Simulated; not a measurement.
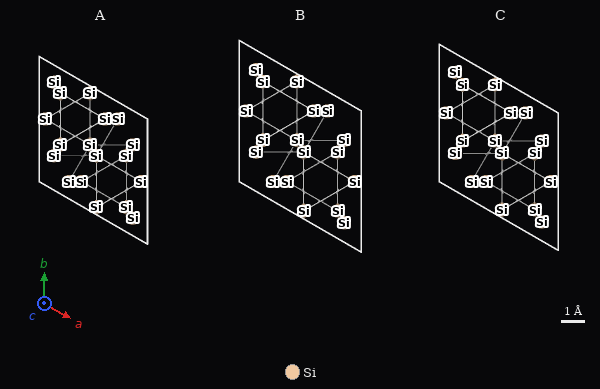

3 geometries from one relaxation of crystalline Si (a generated structure, set up in R-3m) (coarse preliminary run), in shuffled order. Style: ball-and-stick. Shown: the conventional cell (3 times the calculation's cell), along the c axis. Lengths and directions refer to the drawn axes.

The calculation used an electronic-structure code, DFT PBE, scalar-relativistic, plane waves, PAW. Set-up: plane-wave cutoff 420 eV; k-point mesh 6 × 6 × 6; occupations gaussian; smearing width 0.1 eV; no spin polarisation; cell and atoms relaxed; force threshold 0.04 eV/Å; at most 70 steps.

**Put them in the order of the run, from the start to the converged end.**

A, C, B. They are steps 0, 2, 6, at +339 meV per atom, +23.9 meV per atom relative to the last. The largest moves relative to the cell, 0.057 Å, are those of Si atoms. Cell: a = b 5.535 → 6.247 Å (+12.9 %), c 10.576 → 10.362 Å (−2.0 %). Volume +24.8 %. Among the contacts that change: Si–Si 2.287 → 2.600 Å, Si–Si 2.287 → 2.409 Å, Si–Si 2.284 → 2.363 Å. Bond angles that change, for instance: Si–Si–Si 90.5° → 98.4°, Si–Si–Si 117.1° → 111.0°, Si–Si–Si 135.2° → 139.2°. The space group stays R-3m (No. 166). Over 5 accepted moves (6 points after the start) the energy falls by 339 meV per atom. The largest force component goes from 1.3 to 0.034 eV/Å. Pressure: 27.13 GPa at the start and 0.06 GPa at the end. At 1 point the geometry stayed and the basis and grid were re-selected for the new cell (energy shift of 3.5 meV per atom at most each time). Cost: 29 s on 1 thread of Arm Neoverse V1, on a shared host, peak memory 0.36 GiB.
